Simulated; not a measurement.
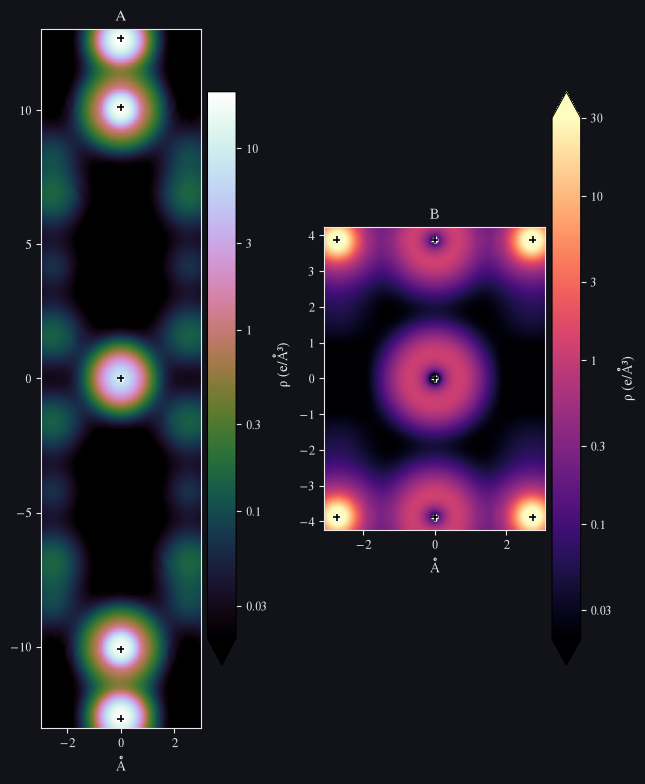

The valence charge density (pseudo) of 2 systems, each on a plane through atoms (crosses mark nuclei in the plane).

Theory: DFT, PBEsol, plane waves, PAW.

System 1: TlAgI2, the (100) plane of the conventional cell. Space group R-3m; a cell that goes back to a database of computed crystals (as listed there, or changed since), not necessarily the ambient phase; started from the AlCuO2-166 prototype, which need not be the ambient phase.

```
CELL_PARAMETERS angstrom
5.26831 0.00000 0.00000
-2.63416 4.56249 0.00000
0.00000 0.00000 25.36427
ATOMIC_POSITIONS crystal
Tl 0.33333 0.66667 0.16667
Tl 0.00000 0.00000 0.50000
Tl 0.66667 0.33333 0.83333
Ag 0.00000 0.00000 0.00000
Ag 0.66667 0.33333 0.33333
Ag 0.33333 0.66667 0.66667
I 0.66667 0.33333 0.23161
I 0.33333 0.66667 0.56494
I 0.00000 0.00000 0.89827
I 0.00000 0.00000 0.10173
I 0.66667 0.33333 0.43506
I 0.33333 0.66667 0.76839
```

System 2: CsGeBr3, the (110) plane of the conventional cell. Space group Pm-3m; started from the cubic perovskite prototype, which need not be the ambient phase.

> Match each panel to its system.

Panel A is system 1, TlAgI2: the plane holds Tl, Ag and I. Ag–I (2.58 Å): ρ is about 0.5 e/Å³ halfway. Panel B is system 2, CsGeBr3: the plane holds Cs, Ge and Br. Ge–Br (2.75 Å): ρ at the midpoint is about 0.31 e/Å³, with its minimum of 0.26 e/Å³ about 1.2 Å from Ge.

Time and hardware: of two timed runs behind this (PBEsol relaxation; inputs of 4 to 5 atoms), the shorter took 32 s of wall time and the longer 2.7 min, on 2 threads of Intel Xeon at 2.5 GHz (Skylake/Cascade Lake). Launch command: `dft run input.yaml --threads 2 --pin off --max-ram 2211MiB --backend cpu --events-out ev --progress --plain --runs-dir out`. The hosts were shared with other jobs. The program was a development build.
